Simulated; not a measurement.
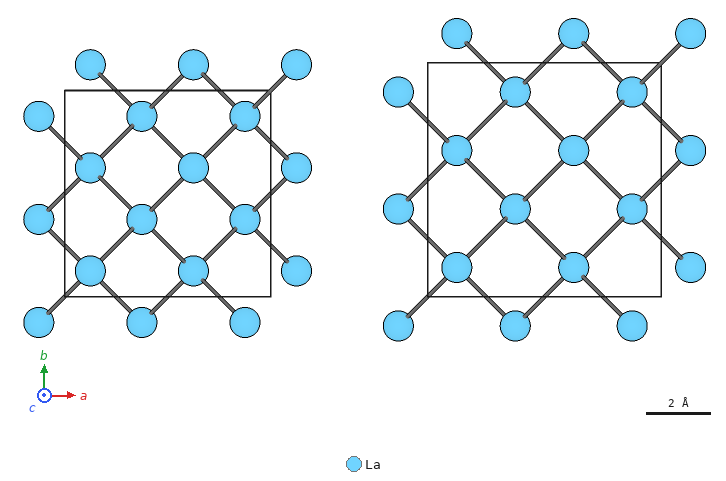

Two geometries of a crystal of La (a generated structure, set up in Fd-3m), drawn at one scale. One is the start of a relaxation, the other its converged end. Style: ball-and-stick. Shown: the conventional cell (4 times the calculation's cell), along the c axis. Lengths and directions refer to the drawn axes.

Computed with DFT, LDA (PW92), plane waves (420 eV) with PAW, scalar-relativistic. Settings: plane-wave cutoff 420 eV; k-point mesh 8 × 8 × 8; occupations fermi dirac; smearing width 0.1 eV; no spin polarisation; cell and atoms relaxed; force threshold 0.01 eV/Å; at most 60 steps.

Question: Which of the two is the end point?

Answer: The left one is the relaxed one. Phase: diamond. After 4 accepted moves (6 points after the start) the energy has fallen by 1.033 eV per cell of the calculation. All forces vanish by symmetry, so only the cell relaxes. The pressure goes from −5.93 to 0.00 GPa. The line search rejected the trial step at point 3 of the run, counted from 0. At 1 point the geometry stayed and the basis and grid were re-selected for the new cell (energy shift of 0.7 meV per cell of the calculation at most each time). No atom moves by more than 0.005 Å relative to the cell. The volume changes by −31.5 %, with a = b = c 7.393 → 6.517 Å (−11.8 %). Near-neighbour distances that change, for instance: La–La 3.201 → 2.822 Å. The space group stays Fd-3m (No. 227). The program noted that a PAW file was made for another functional than the run's.

Cost: the run behind this (2 atoms in its input) took 20 s of wall time on 2 threads (processor not recorded). The program was a development build.
